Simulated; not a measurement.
CaMoO3

```
Mo O Ca
1.0
     8.03522    0.00000    0.00000
     0.00000    8.03522    0.00000
     0.00000    0.00000    8.03522
Mo O Ca
8 24 8
Direct
  0.00000 0.00000 0.00000
  0.50000 0.50000 0.00000
  0.50000 0.00000 0.50000
  0.00000 0.50000 0.50000
  0.50000 0.00000 0.00000
  0.00000 0.50000 0.00000
  0.00000 0.00000 0.50000
  0.50000 0.50000 0.50000
  0.25000 0.00000 0.00000
  0.75000 0.50000 0.00000
  0.75000 0.00000 0.50000
  0.25000 0.50000 0.50000
  0.75000 0.00000 0.00000
  0.25000 0.50000 0.00000
  0.25000 0.00000 0.50000
  0.75000 0.50000 0.50000
  0.00000 0.25000 0.00000
  0.50000 0.75000 0.00000
  0.50000 0.25000 0.50000
  0.00000 0.75000 0.50000
  0.50000 0.25000 0.00000
  0.00000 0.75000 0.00000
  0.00000 0.25000 0.50000
  0.50000 0.75000 0.50000
  0.00000 0.00000 0.25000
  0.50000 0.50000 0.25000
  0.50000 0.00000 0.75000
  0.00000 0.50000 0.75000
  0.50000 0.00000 0.25000
  0.00000 0.50000 0.25000
  0.00000 0.00000 0.75000
  0.50000 0.50000 0.75000
  0.25000 0.25000 0.25000
  0.75000 0.75000 0.25000
  0.75000 0.25000 0.75000
  0.25000 0.75000 0.75000
  0.75000 0.25000 0.25000
  0.25000 0.75000 0.25000
  0.25000 0.25000 0.75000
  0.75000 0.75000 0.75000
```

Space group Pm-3m (the run itself found Fm-3m); built by placing these elements on a known structure type; computed pressure about −10 GPa in this cell; spin-polarised.

Computed with DFT, PAW plane waves, r2SCAN.

Q: Predict the valence pseudo-density, electron localisation function and spin density between the atoms.

A: Mo–O (2.01 Å): ρ at the midpoint is about 0.76 e/Å³; the ELF peaks at about 0.80 in the valence shell of O, 0.6 Å from its nucleus, and drops to about 0.15 between the two atoms; no shared electron pair shows on this line.
Ca–O (2.84 Å): the density is about 0.09 e/Å³ at the midpoint; the ELF is about 0.05 at the midpoint; no localised pair shows between them.
The largest spin moments sit on Mo: +0.7 μB (×4) and −0.7 μB (×4) in one cell of 40 atoms: antiferromagnetic in this solution, which needn't be the ground state, with every nearest magnetic neighbour opposed. The cell of the calculation (10 atoms) carries 0.0 μB of net spin moment.
Bader's partition of the density gives Mo +2.26, O −1.31 and Ca +1.66 e.

Q: Does the calculation give a band gap?

A: It has no gap at the Fermi level in this calculation; for some compounds with open d or f shells that is a failure of the functional, or of the magnetic order tried, and not a property.

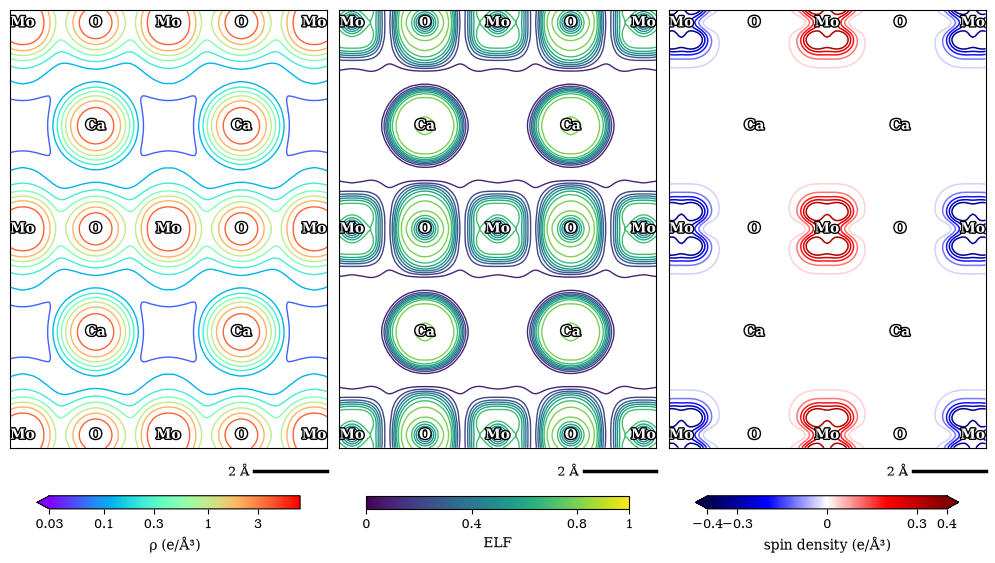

Computed valence pseudo-density, electron localisation function and spin density on the (110) plane of the cell of the magnetic structure, in this order. 

In a PAW calculation such maps are meaningful between the atoms, not at the nuclei.

Time and hardware: the run behind this (10 atoms in its input) took 55 s of wall time on 2 threads of Arm Neoverse V2. Command: `dft run input.yaml --threads 2 --pin off --max-ram 4096MiB --backend cpu --events-out ev --progress --plain --runs-dir out`. The host was shared, so the time is rough. The program was a development build.
